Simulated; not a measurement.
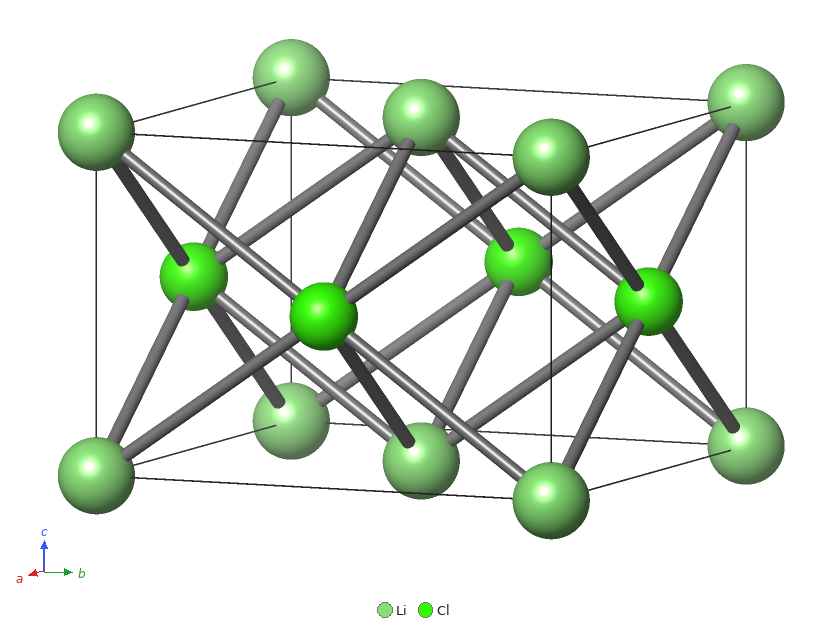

A ball-and-stick rendering, viewed slightly off an axis. One conventional unit cell is framed, with atoms on its boundary repeated.

LiCl, space group Cmmm (No. 65), a = 4.552 Å, b = 4.700 Å, c = 3.271 Å, α = 90.00°, β = 90.00°, γ = 90.00°. The model was built from a structure type filled with these elements by a generator (whether the compound takes this form wasn't checked). The cell was then strained or its atoms displaced on purpose. It was the input of a calculation with the program.

This one geometry was computed with an electronic-structure code (DFT, plane waves, PAW) at three levels of theory: r2SCAN, HSE06 and PBE. It was relaxed with r2SCAN and then strained.

How does the band gap change with the level of theory?

Answer. PBE: a gap of 4.43 eV, indirect; r2SCAN: a gap of 5.26 eV, indirect; HSE06: a gap of 5.69 eV, indirect.

Collect the results in a table.

Answer.
| level | cutoff (eV) | k-mesh of the run's cell | gap (eV) | pressure (GPa) |
| --- | --- | --- | --- | --- |
| r2SCAN | 500 | 8×8×8 | 5.26 | 0.0 |
| HSE06 | 420 | 6×6×6 | 5.69 | -0.2 |
| PBE | 420 | 8×8×8 | 4.43 | 0.3 |

Gaps are taken on the k-mesh, the band path or extra points of each run.

Wall-clock times with 2 atoms in the input: PBE single point, 2.2 s; r2SCAN single point, 3.7 s; HSE06 single point, 49 s. They ran on 4 threads (processor not recorded). Launch command: `dft run input.yaml --threads 4 --pin off --max-ram 3686MiB --backend cpu --events-out ev --progress --plain --runs-dir out`. This isn't a like-for-like benchmark. The program was a development build.
